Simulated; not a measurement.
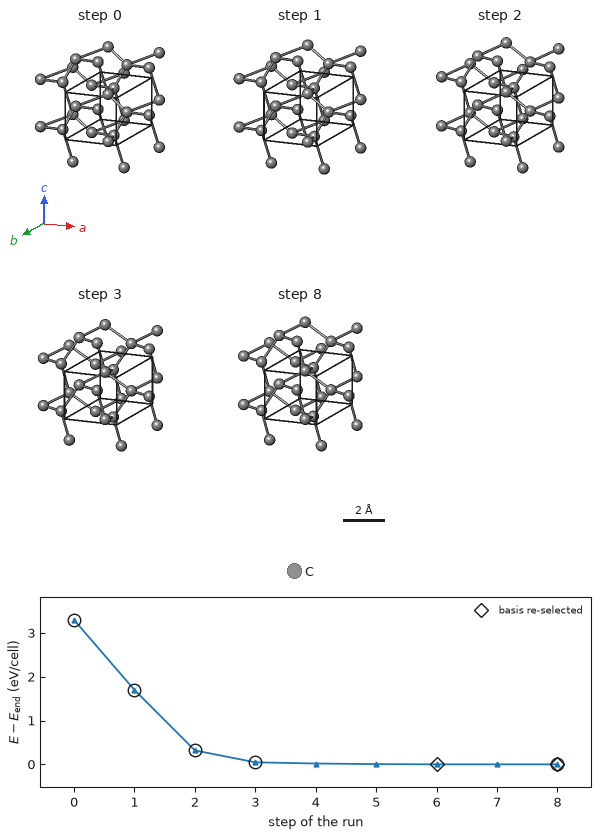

Frames of a relaxation of a crystal of C (a generated structure, set up in P3_212) (coarse preliminary run), marked on the history of the run. The picture is a ball-and-stick view of the cell of the calculation, repeated 2 × 2 × 2 with one cell outlined, seen from a free direction.

Computed with DFT PBE, scalar-relativistic, plane waves, PAW. Settings: plane-wave cutoff 420 eV; k-point mesh 6 × 6 × 6; occupations gaussian; smearing width 0.1 eV; no spin polarisation; cell and atoms relaxed; force threshold 0.04 eV/Å; at most 70 steps.

What happens along the run?

Answer. The largest moves relative to the cell, 0.20 Å, are those of C atoms. The volume changes by +4.9 %, with a = b 2.578 → 2.605 Å (+1.1 %), c 2.727 → 2.800 Å (+2.7 %). Near-neighbour distances that change, for instance: C–C 1.315 → 1.603 Å, C–C 1.865 → 1.603 Å. Among the angles between lasting bonds that change: C–C–C 102.5° → 90.5°, C–C–C 81.8° → 90.5°. The space group (tolerance 0.01 Å) goes from P3_212 (No. 153) to P6_222 (No. 180). The energy falls by 3.299 eV per cell of the calculation in 6 accepted moves (8 points after the start). Largest force component: 11 eV/Å at the start, 0.00039 eV/Å at the end. Pressure: 111.19 GPa at the start and 0.01 GPa at the end. At 2 points the geometry stayed and the basis and grid were re-selected for the new cell (energy shift of 5.3 meV per cell of the calculation at most each time). Energy changes below include the shifts from bases selected anew. From step 0 to 1: C atoms move most (0.04 Å), volume +9.1 %, energy −1.600 eV per cell of the calculation. From step 1 to 2: C atoms move most (0.10 Å), volume −0.2 %, energy −1.381 eV per cell of the calculation. From step 2 to 3: C atoms move most (0.07 Å), volume −5.0 %, energy −0.271 eV per cell of the calculation. From step 3 to 8: volume +1.4 %, energy −46.7 meV per cell of the calculation.

Run time: the PBE cell relaxation behind this (3 atoms in its input) took 13 s on one thread of Arm Neoverse N1, with a peak memory of 0.25 GiB. Command: `dft run input.yaml --threads 1 --pin off --max-ram 2560MiB --backend cpu --events-out ev --progress --plain --runs-dir out`. The host was shared, so the time is rough. The program was a development build.
